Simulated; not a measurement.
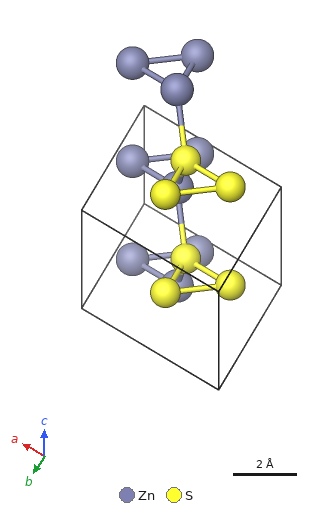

Starting structure of solid ZnS (a generated structure, set up in P-6m2) (coarse preliminary run). Style: ball-and-stick. Shown: the cell of the calculation, repeated 1 × 1 × 2 with one cell outlined, from a free direction.

Method: DFT PBE, scalar-relativistic, plane waves, PAW.

Input file:
```yaml
crystal:
  lattice:
    - [6.53772909, 0.0, 0.0]
    - [-3.26886455, 5.66183948, 0.0]
    - [0.0, 0.0, 3.72946858]
  atoms:
    - { symbol: Zn, position: [0.88325751, 0.44162875, 0.0] }
    - { symbol: Zn, position: [0.55837125, 0.44162875, 0.0] }
    - { symbol: Zn, position: [0.55837125, 0.11674249, 0.0] }
    - { symbol: S, position: [0.44162875, 0.88325751, 0.5] }
    - { symbol: S, position: [0.44162875, 0.55837125, 0.5] }
    - { symbol: S, position: [0.11674249, 0.55837125, 0.5] }
basis:
  ecutwfc: 420
kpoints:
  mp_grid: { grid: [3, 3, 6] }
hamiltonian:
  xc: pbe
scf:
  occupations: { method: gaussian, width: 0.1 }
  lower_state_search: "off"
output:
  forces: true
  stress: true
  eigenvalues: true
relax:
  adjacent_minimum: "off"
  f_tol: 0.04
  max_steps: 70
  cell: { stress_tol: 0.4 }
```

Run as
```bash
dft run input.yaml --threads 1 --pin off --max-ram 2560MiB --backend cpu --events-out ev --progress --plain --runs-dir out
```

**What does the optimiser find from here?**

The largest moves relative to the cell, 0.61 Å, are those of S4, S5 and S6. S5 goes along [1 −1 0]. Largest moves by element: S 0.61 Å, Zn 0.10 Å. The volume changes by +64.5 %, with a = b 6.538 → 8.204 Å (+25.5 %), c 3.729 → 3.895 Å (+4.4 %). Among the contacts that change: S4–S5 2.124 → 3.728 Å, Zn1–Zn2 2.124 → 2.831 Å, Zn1–S6 2.286 → 2.167 Å. Near contacts open: S4–S5 (2.12 → 3.73 Å), S4–S6 (2.12 → 3.73 Å), S5–S6 (2.12 → 3.73 Å), Zn1–Zn2 (2.12 → 2.83 Å). Among the angles between lasting bonds that change: S4–Zn3–S4 109.3° → 128.0°, Zn3–S4–Zn3 109.3° → 128.0°. The space group stays P-6m2 (No. 187). Over 12 accepted moves (15 points after the start) the energy falls by 749 meV per atom. The largest force component goes from 4.7 to 0.011 eV/Å. Pressure: 16.71 GPa at the start and 0.05 GPa at the end. The line search rejected the trial step at point 13 of the run, counted from 0. At 2 points the geometry stayed and the basis and grid were re-selected for the new cell (energy shift of 19.4 meV per atom at most each time). The run took 87 s on 1 thread of Intel(R) Xeon(R) Platinum 8375C CPU @ 2.90GHz (Ice Lake), on a shared host, peak memory 0.49 GiB.

The structure at the end:

```
Zn S
1.0
     8.20361    0.00000    0.00000
    -4.10181    7.10454    0.00000
     0.00000    0.00000    3.89515
Zn S
3 3
Direct
  0.89676 0.44838 0.00000
  0.55162 0.44838 0.00000
  0.55162 0.10324 0.00000
  0.48480 0.96960 0.50000
  0.48480 0.51520 0.50000
  0.03040 0.51520 0.50000
```

After the run, drawn alike:

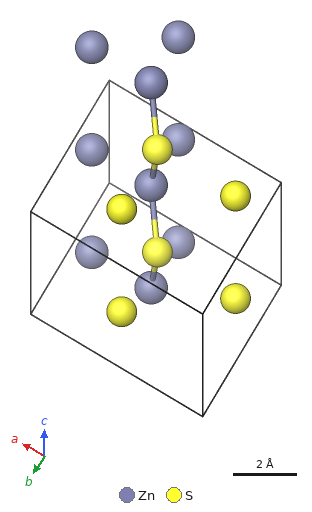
